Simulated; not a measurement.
# SiO2: the cost of one run

All numbers below are computed with an electronic-structure code (DFT PBE, scalar-relativistic, plane waves, PAW).

2 further runs of the same task are left out: 2 set aside as unsound or not needed. Runs told in other sessions of the task aren't counted.

## (1) The structure to begin with

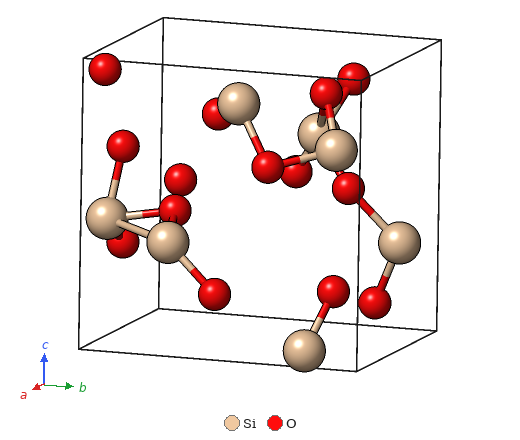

Start, viewed slightly off an axis; silicon light orange, oxygen red. Each atom of the cell is drawn once.

It is the last frame of an earlier stage of the same melt, run at 3600 K.

Its coordinates follow in the input file.

## (2) A single point on the frame at 3600 K

The electrons keep the Fermi-Dirac width of that temperature.

Input file input.yaml:

```yaml
crystal:
  lattice:
    - [6.680116, 0.009788, -0.194728]
    - [0.009788, 6.838988, -0.119718]
    - [-0.194728, -0.119718, 6.886716]
  atoms:
    - { symbol: Si, position: [0.6012828409, 0.4328446943, 0.8053578813] }
    - { symbol: Si, position: [0.1983363541, 0.6088006721, 0.6586182601] }
    - { symbol: Si, position: [0.5588039186, 0.7737903148, 0.6655333603] }
    - { symbol: Si, position: [0.9671682774, 0.7871297, 0.0348257334] }
    - { symbol: Si, position: [0.9135542463, 0.2755105423, 0.3606534686] }
    - { symbol: Si, position: [0.6886594845, 0.9920241521, 0.3902930386] }
    - { symbol: Si, position: [0.2441130341, 0.9171641484, 0.3144812153] }
    - { symbol: O, position: [0.9796305505, 0.0588404462, 0.9474718866] }
    - { symbol: O, position: [0.1909344661, 0.8166121944, 0.0935974055] }
    - { symbol: O, position: [0.9854557805, 0.669261943, 0.8222812855] }
    - { symbol: O, position: [0.2847429551, 0.7415553146, 0.493977991] }
    - { symbol: O, position: [0.4214969427, 0.6957123373, 0.8358885181] }
    - { symbol: O, position: [0.9260392525, 0.4496528521, 0.1971033939] }
    - { symbol: O, position: [0.4757781229, 0.9889614189, 0.2790201831] }
    - { symbol: O, position: [0.8242014011, 0.8474547444, 0.2226940009] }
    - { symbol: O, position: [0.039216919, 0.068475194, 0.4378031235] }
    - { symbol: O, position: [0.4174170184, 0.3079250851, 0.7351118759] }
    - { symbol: O, position: [0.6510247623, 0.0343698126, 0.6355983518] }
    - { symbol: O, position: [0.0655571638, 0.4899646916, 0.5016975616] }
    - { symbol: O, position: [0.6542360575, 0.5563725928, 0.6041312444] }
    - { symbol: O, position: [0.6848521012, 0.2340707146, 0.4348344296] }
basis:
  ecutwfc: 420
kpoints:
  mp_grid: { grid: [3, 3, 3] }
hamiltonian:
  xc: pbe
scf:
  occupations: { method: fermi_dirac, width: 0.3102 }
output:
  forces: true
  stress: true
  eigenvalues: true
  populations: true
  write_density: true
  write_potential: true
  elf: true
  volumetric_format: npy
```

Started as:

```
> dft run input.yaml --threads 2 --pin off --max-ram 5120MiB --backend cpu --events-out ev --progress --plain --runs-dir out
```

Q: Estimate wall time and peak memory on 2 threads of Intel Xeon at 2.50GHz (Skylake/Cascade Lake), shared host.

About 52 s, with a peak of 0.76 GiB.
